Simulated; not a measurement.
System: Co3W.

Input file:

```
crystal:
  lattice:
    - [2.6363981752, 0.0, 0.0]
    - [-1.3181990876, 2.2831877942, 0.0]
    - [0.0, 0.0, 8.2278768065]
  atoms:
    - { symbol: Co, position: [0.3333333333, 0.6666666667, 0.2369153486], spin: -1.52 }
    - { symbol: Co, position: [0.3333333333, 0.6666666667, 0.7630846514], spin: -1.52 }
    - { symbol: Co, position: [0.6666666667, 0.3333333333, 0.0], spin: -1.52 }
    - { symbol: W, position: [0.6666666667, 0.3333333333, 0.5] }
basis:
  ecutwfc: 420
kpoints:
  mp_grid: { grid: [18, 18, 6] }
hamiltonian:
  xc: pbe
scf:
  occupations: { method: gaussian, width: 0.1 }
output:
  forces: true
  stress: true
  eigenvalues: true
  populations: true
  write_density: true
  write_potential: true
  elf: true
  volumetric_format: npy
magnetization:
  spin_polarized: true
relax:
  adjacent_minimum: "off"
  f_tol: 0.01
  max_steps: 80
  cell: { stress_tol: 0.05 }
```

Launched as:

```sh
dft run input.yaml --threads 4 --pin off --max-ram 8192MiB --backend cpu --events-out ev --progress --plain --runs-dir out
```

Below, planes, directions and counts refer to the conventional cell (a = 2.65 Å, b = 2.65 Å, c = 8.21 Å, α = 90.00°, β = 90.00°, γ = 120.00°).

The fields are those of the run's last geometry, not of the input's.

Space group P-6m2; a structure generated by program, which may or may not match a known phase; spin-polarised.

Computed with DFT PBE, scalar-relativistic, plane waves, PAW.

### Predict the valence pseudo-density, electron localisation function and spin density between the atoms.

W–W (2.65 Å): ρ at the midpoint is about 0.48 e/Å³; the ELF is about 0.35 at the midpoint.
Co–Co (2.65 Å): ρ is about 0.28 e/Å³ halfway; the ELF is about 0.30 at the midpoint (no shared electron pair shows on this line).
The spin density sits on Co: −1.3 μB (×2) and −1.8 μB in one cell of 4 atoms, with smaller moments on other sites: W (up to +0.10 μB): parallel moments (a ferromagnetic arrangement) in this solution. The cell of the calculation (4 atoms) carries 4.0 μB of net spin moment.

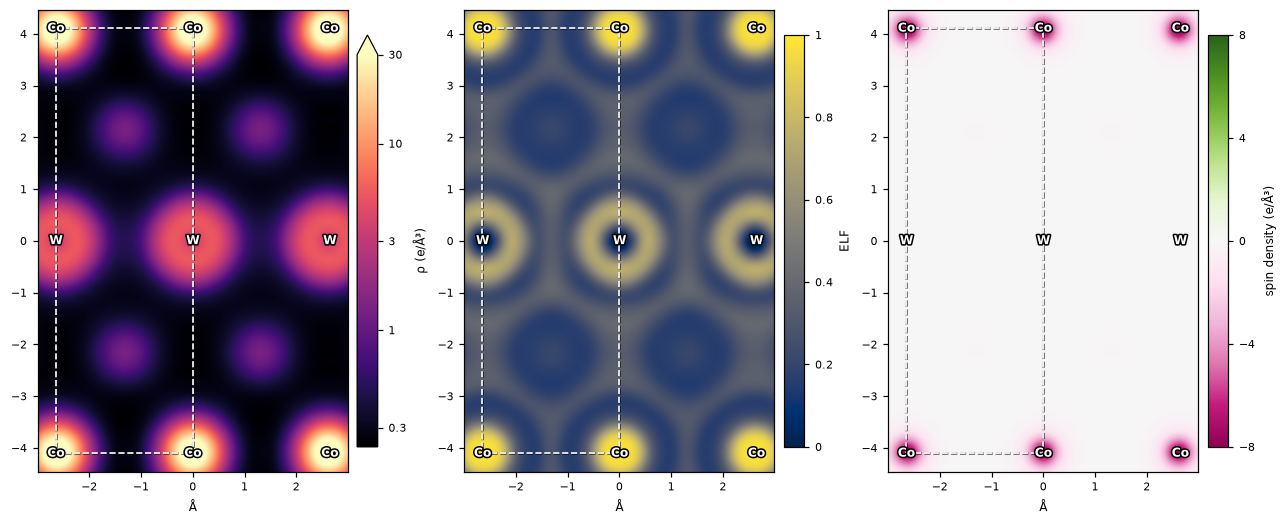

Computed valence pseudo-density, electron localisation function and spin density on the (100) plane of the conventional cell, in this order. Atoms just off the plane (Co, 0.8 Å away) can leave unmarked features too.

Core electrons are frozen (PAW), and the valence fields are smoothed inside the atomic spheres.

Cost: the PBE cell relaxation behind this (4 atoms in its input) took 2.5 min of wall time on 4 threads of Intel Xeon at 2.7 GHz, with a peak memory of 0.8 GiB. The host was shared, so the time is rough. The program was a development build.
